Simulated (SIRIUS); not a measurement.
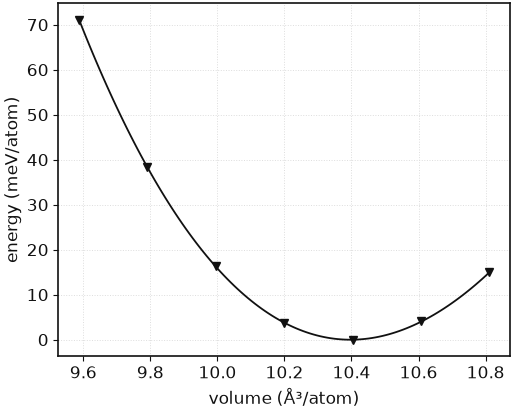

The picture above shows the energy against volume for TaN, space group Pm-3m (No. 221) (cell built by us, not taken from a database).

Cell as given: a = 2.732 Å, b = 2.732 Å, c = 2.732 Å, α = 90.00°, β = 90.00°, γ = 90.00°; 2 atoms.

Calculation (SIRIUS 7.12.0): all-electron LAPW DFT, no spin polarisation; energies at scaled volumes of the given cell, shape and fractions fixed, counted from the fit's minimum, third-order Birch-Murnaghan fit. Level: PBE.

- k mesh: 10×10×10
- occupations: Fermi–Dirac
- smearing width: 0.05 eV
- potentials: all electron FP LAPW
- program settings: basis apw+lo standard, gk cutoff 4.67 1/bohr, pw cutoff 24 1/bohr

**What equilibrium volume and bulk modulus follow from the curve?**

A third-order Birch–Murnaghan fit gives V0 = 10.40 Å³/atom, B0 = 312 GPa and B′ = 4.5.

The computed values:

| volume (Å³/atom) | energy (meV/atom) |
| --- | --- |
| 9.59 | 71.13 |
| 9.79 | 38.30 |
| 9.99 | 16.27 |
| 10.20 | 3.76 |
| 10.40 | −0.05 |
| 10.61 | 4.07 |
| 10.81 | 14.95 |

Cost: the PBE equation of state behind this (2 atoms in its input) took 13 min on one thread of Arm Neoverse V2. The host was shared with other jobs, which can slow a run.
